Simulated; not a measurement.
System: Ru.

Input

```
crystal:
  lattice:
    - [0.0, 2.8113623907, 2.8113623907]
    - [2.8113623907, 0.0, 2.8113623907]
    - [2.8113623907, 2.8113623907, 0.0]
  atoms:
    - { symbol: Ru, position: [0.125, 0.125, 0.125] }
    - { symbol: Ru, position: [0.875, 0.875, 0.875] }
hamiltonian:
  xc: r2scan
  pseudopotentials:
    kind: paw
    paw:
      Ru: "pseudopotentials/Ru.paw"
basis:
  ecutwfc: 500
  fft_grid_basis: typed
kpoints:
  mp_grid: { grid: [11, 11, 11], shift: [0, 0, 0] }
magnetization:
  spin_polarized: false
scf:
  occupations: { method: fermi_dirac, width: 0.1 }
  lower_state_search: "off"
output:
  stress: true
  write_density: true
  write_potential: true
  elf: true
  volumetric_format: npy
```

Launched as:

```sh
dft run input.yaml --threads 1 --pin off --max-ram 3584MiB --backend cpu --events-out ev --progress --plain --runs-dir out
```

Below, planes, directions and counts refer to the conventional cell (a = 5.62 Å, b = 5.62 Å, c = 5.62 Å, α = 90.00°, β = 90.00°, γ = 90.00°).

Space group Fd-3m; set up as Ru, diamond; a generated structure, not necessarily the stable one; changed on purpose from its base cell (volume × 1.12); computed pressure about −15 GPa in this cell; computed without spin polarisation.

Computed with DFT, r2SCAN, plane waves (500 eV) with PAW, scalar-relativistic.

Predict the valence pseudo-density and electron localisation function between the atoms.

Answer. Ru–Ru (2.43 Å): the density is about 0.68 e/Å³ at the midpoint; the ELF is about 0.40 at the midpoint.

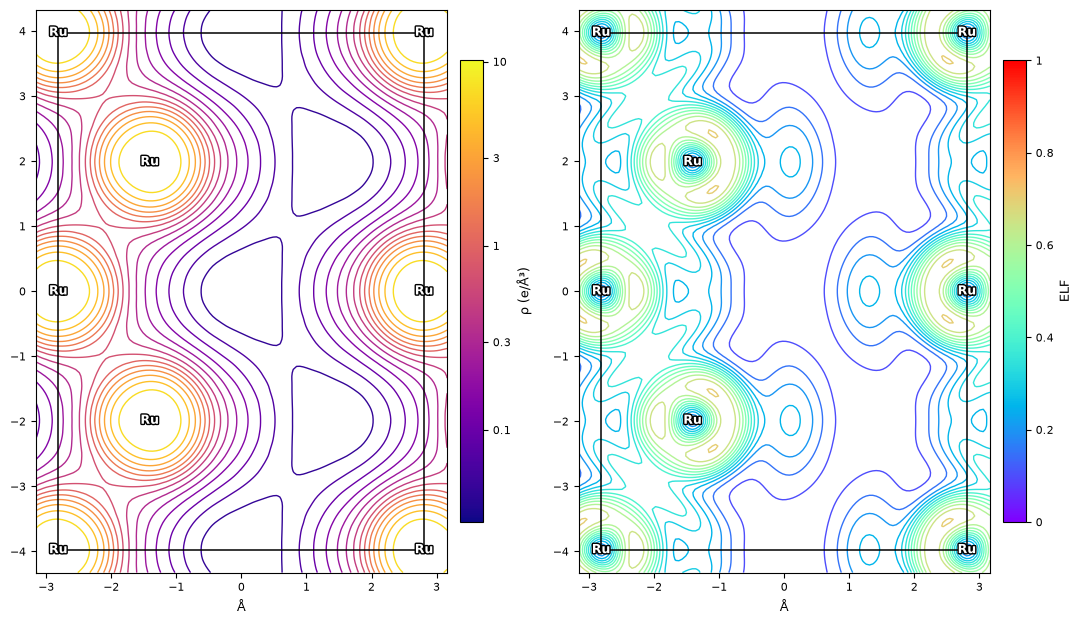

Computed valence pseudo-density and electron localisation function on the (011) plane of the conventional cell, in this order. 

The density is the valence pseudo-density of a PAW calculation; it isn't the true density close to the nuclei.

Run time: the r2SCAN equation of state behind this (2 atoms in its input) took 13 s on one thread of Intel Xeon Platinum 8259CL (Skylake/Cascade Lake). The host was shared with other jobs. The program was a development build.
